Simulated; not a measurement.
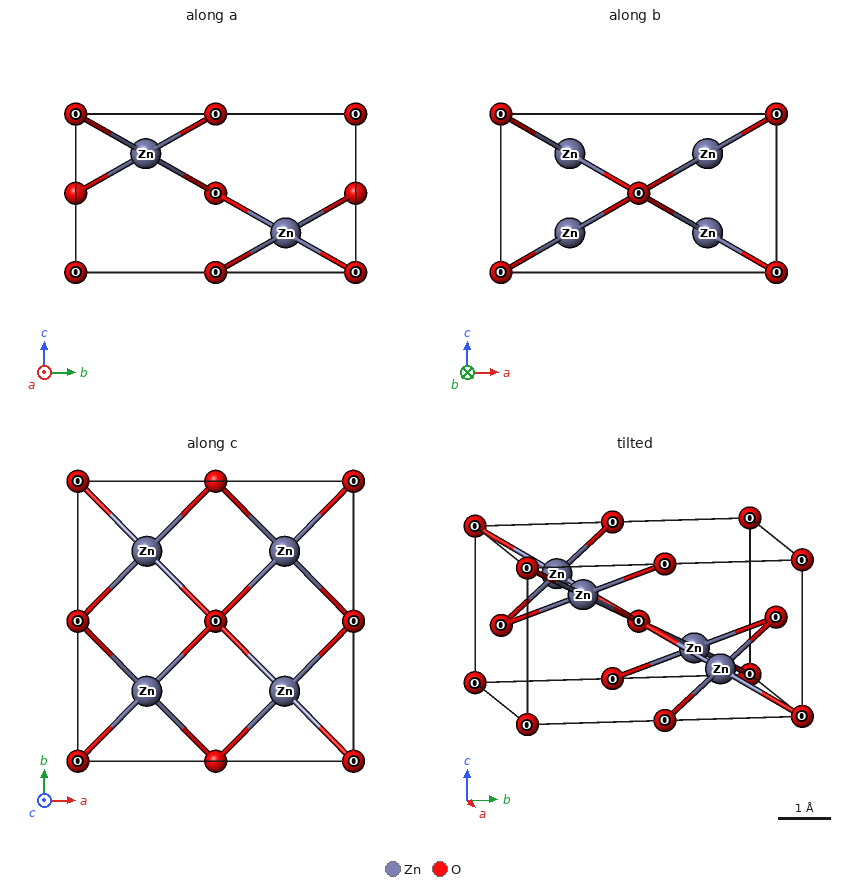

Shown here is a ball-and-stick view of the crystal, taken along the a axis, along the b axis, along the c axis and slightly off an axis. The frame is the conventional unit cell; atoms at its boundary are shown with their periodic copies.

Lattice parameters: a = 5.352 Å, b = 5.436 Å, c = 3.077 Å, α = 90.00°, β = 90.00°, γ = 90.00°. Put a along x and b in the xy plane.

Convert the drawing into a POSCAR file.

Answer.
```
Zn O
1.0
     5.352    0.000    0.000
     0.000    5.436    0.000
     0.000    0.000    3.077
Zn O
4 4
Direct
  0.2500 0.2500 0.7500
  0.7500 0.2500 0.7500
  0.7500 0.7500 0.2500
  0.2500 0.7500 0.2500
  0.0000 0.0000 0.0000
  0.0000 0.5000 0.0000
  0.5000 0.5000 0.5000
  0.5000 0.0000 0.5000
```

The structure was taken from a structure type filled with these elements by a generator (whether the compound takes this form wasn't checked). The picture shows the end point of a geometry optimisation with DFT PBE, scalar-relativistic, plane waves, PAW.

Run time: the PBE cell relaxation behind this (4 atoms in its input) took 2.1 min of wall time on one thread of Arm Neoverse V2, with a peak memory of 0.93 GiB. The host was shared with other jobs. The program was a development build.
